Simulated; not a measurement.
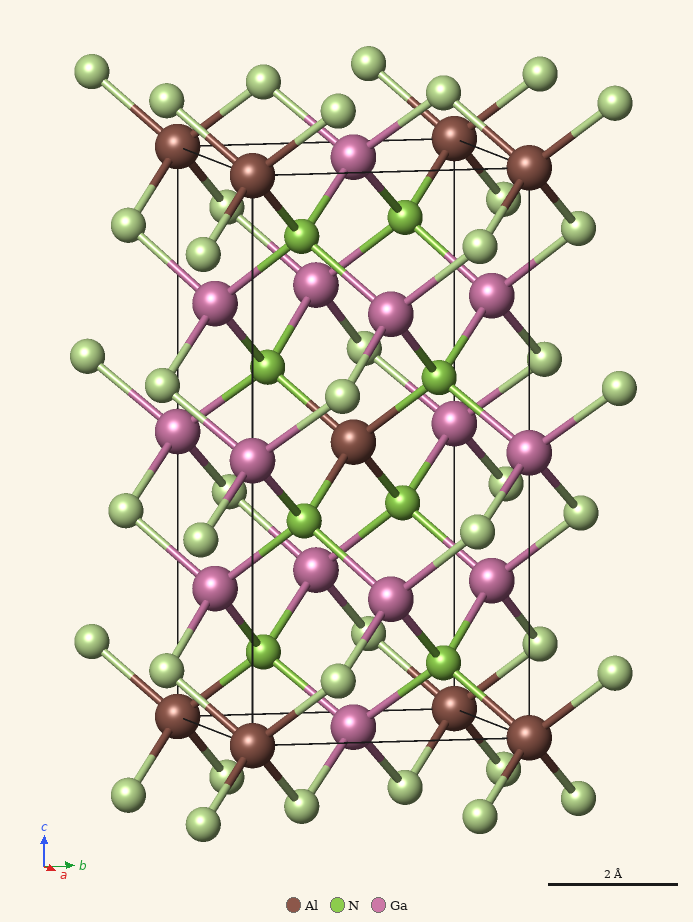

An orthographic ball-and-stick view of the structure, slightly off an axis. One conventional unit cell is outlined, and atoms on its boundary appear in each equivalent place. Bonds that leave the box are completed with the atoms at their other ends, in fainter colours.

AlGa$_{3}$N$_{4}$, space group I-42m (No. 121), a = 4.466 Å, b = 4.466 Å, c = 8.928 Å, α = 90.00°, β = 90.00°, γ = 90.00°. It goes back to a structure type filled with these elements by a generator (whether the compound takes this form wasn't checked). Earlier steps of the study, as a rule a relaxation of our own, may have changed the cell and positions, so they can lie some per cent off the listed ones. It was run through an electronic-structure code as a DFT input.

This one geometry was computed with an electronic-structure code (DFT, plane waves, PAW) at five levels of theory: r2SCAN, PBE0, PBE, PBE with spin-orbit coupling and HSE06. It was relaxed beforehand with r2SCAN.

> Which level gives the highest pressure at this volume, and what does that say about its equilibrium volume?

Highest: PBE (5.8 GPa) and PBE with spin-orbit coupling (5.8 GPa), which points to the largest equilibrium volume. Lowest, with the smallest volume: r2SCAN (0.0 GPa), PBE0 (-0.3 GPa) and HSE06 (-0.2 GPa). Levels within 0.5 GPa of each other can't be told apart.

> How does the band gap change with the level of theory?

PBE with spin-orbit coupling: a gap of 2.33 eV, direct; PBE: a gap of 2.34 eV, direct; r2SCAN: a gap of 2.80 eV, direct; HSE06: a gap of 3.62 eV, direct; PBE0: a gap of 4.32 eV, direct.

> Collect the results in a table.

| level | cutoff (eV) | k-mesh of the run's cell | gap (eV) | pressure (GPa) |
| --- | --- | --- | --- | --- |
| r2SCAN | 500 | 8×8×8 | 2.80 | 0.0 |
| PBE0 | 420 | 4×4×4 | 4.32 | -0.3 |
| PBE | 420 | 8×8×8 | 2.34 | 5.8 |
| PBE with spin-orbit coupling | 420 | 8×8×8 | 2.33 | 5.8 |
| HSE06 | 420 | 4×4×4 | 3.62 | -0.2 |

Gaps are taken on the k-mesh, the band path or extra points of each run.

Run times: 5 timed runs behind this (inputs of 8 atoms) took 3.4 to 35 s of wall time each (median 12 s), on 4 threads of AMD EPYC 9R45 (Zen 5). Of these: PBE band structure, 3.4 s; r2SCAN single point, 5 s; PBE0 single point, 34 s; HSE06 single point, 35 s. Launch command: `dft run input.yaml --threads 4 --pin off --max-ram 6451MiB --backend cpu --events-out ev --progress --plain --runs-dir out`. Each time covers all that its run computed. The hosts were shared with other jobs. The program was a development build.
